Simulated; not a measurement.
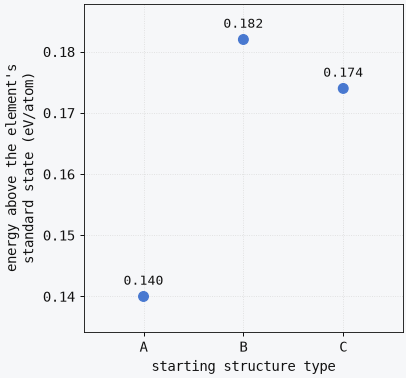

The plot gives the computed energy above the element's standard state of each starting structure type for Ga. The labels are replaced by letters. In alphabetical order the cases are: bcc; fcc; graphite type.

Computed with an electronic-structure code: a formula put on the sites of a structure type, uncorrected energy per atom over the elements' standard states (H N O F Cl as gases), plane-wave PAW DFT, cell and atoms relaxed at 0 K and 0 GPa, spin start parallel or as listed, metals to 4 meV/atom. Level: r2SCAN, no spin polarisation.

wave cutoff 500 eV.

The names give the starting types; a cell can relax into another structure.

Which letter stands for which starting structure type?

A: fcc (0.140 eV/atom); B: graphite type (0.182 eV/atom); C: bcc (0.174 eV/atom).

Time and hardware: 3 timed runs behind this (r2SCAN cell relaxation) took 28 to 61 s of wall time each, on one thread (processor not recorded). The program was a development build.
